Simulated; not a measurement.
```
Mg O
1.0
     2.82902    0.00000    0.00000
     0.00000    2.82902    0.00000
     0.00000    0.00000    5.08179
Mg O
1 1
Direct
  0.50000 0.50000 0.00000
  0.00000 0.00000 0.00000
```

Space group P4/mmm; a structure generated by program, which may or may not match a known phase.

These are results of DFT PBE, scalar-relativistic, plane waves, PAW, not measurements.

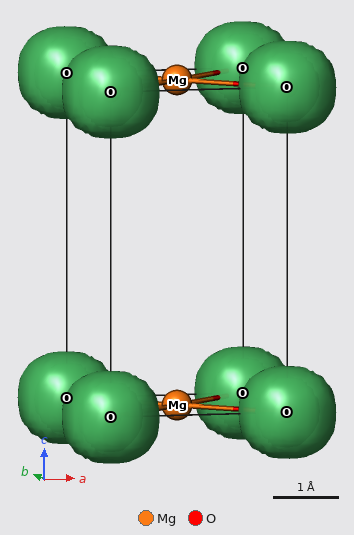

MgO. Isosurface of the ELF at 0.8 (green), seen slightly off an axis. Core shells and regions of very low density are left out. Sticks mark near contacts.

Core electrons are frozen (PAW), and the valence fields are smoothed inside the atomic spheres.

Describe the localisation domains.

Answer. The ELF exceeds this value in one region wrapped around O (its valence shell), counted in one cell of 2 atoms. Regions shared between cells count once.

Values along some short contacts:
Mg–O (2.00 Å): the ELF peaks at about 0.85 in the valence shell of O, 0.6 Å from its nucleus, and is about 0.35 at the midpoint: a largely ionic contact.

Metal or insulator at this level of theory?

Answer. It is gapped, with a Kohn–Sham gap of 2.3 eV on the k-point mesh, an upper bound to the gap of this method.

Time and hardware: the PBE cell relaxation behind this (2 atoms in its input) needed 41 s on one thread of Arm Neoverse V2, with a peak memory of 0.31 GiB. Launch command: `dft run input.yaml --threads 1 --pin off --max-ram 2560MiB --backend cpu --events-out ev --progress --plain --runs-dir out`. The host was shared, so the time is rough. The program was a development build.
